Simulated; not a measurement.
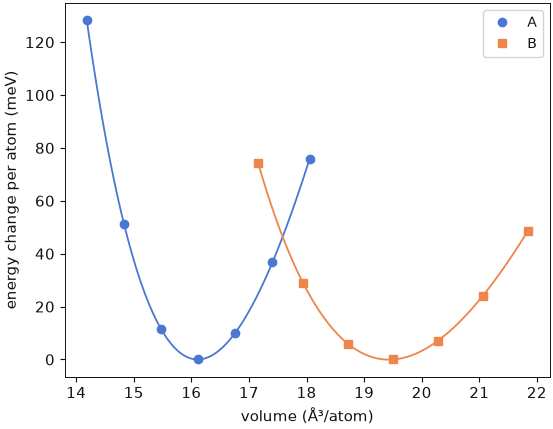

The figure compares two calculations of the energy against volume, each curve from its own zero. The first is for Ag, space group Im-3m (No. 229).

The cell holds 1 atom.

Calculation: plane-wave DFT, scalar-relativistic PAW made under PBE with cores redone for the functional, no dispersion; the given relaxed cell is scaled uniformly, energy at zero smearing counts from the unscaled cell, pressure at the given Fermi-Dirac smearing is positive in compression. Level: LDA, no spin polarisation.

| setting | value |
| --- | --- |
| wave cutoff | 420 eV |
| smearing width | 0.1 eV |
| k mesh | 16×16×16 |

In the second, the level changes from LDA to BLYP, each curve being scaled from that level's own relaxed cell. The second calculation uses k mesh 15×15×15.

**Which of A and B is the second calculation, and what did the change do?**

B. The equilibrium volume rises from 16.11 to 19.43 Å³/atom (+21 %) and the bulk modulus falls from 134 to 68 GPa (−49 %). As usual, the local density approximation binds more tightly than this gradient-corrected functional.

V0 and the bulk modulus come from third-order Birch–Murnaghan fits.

Timing: 14 timed runs behind this needed 0.61 to 2.1 s of wall time each (median 1.1 s), on 2 threads of Arm Neoverse N1 or Intel Xeon Platinum 8488C (Sapphire Rapids). Launch command: `dft run input.yaml --threads 2 --pin off --max-ram 5120MiB --backend cpu --events-out ev --progress --plain --runs-dir out`. The hosts were shared, and the program was a development build.
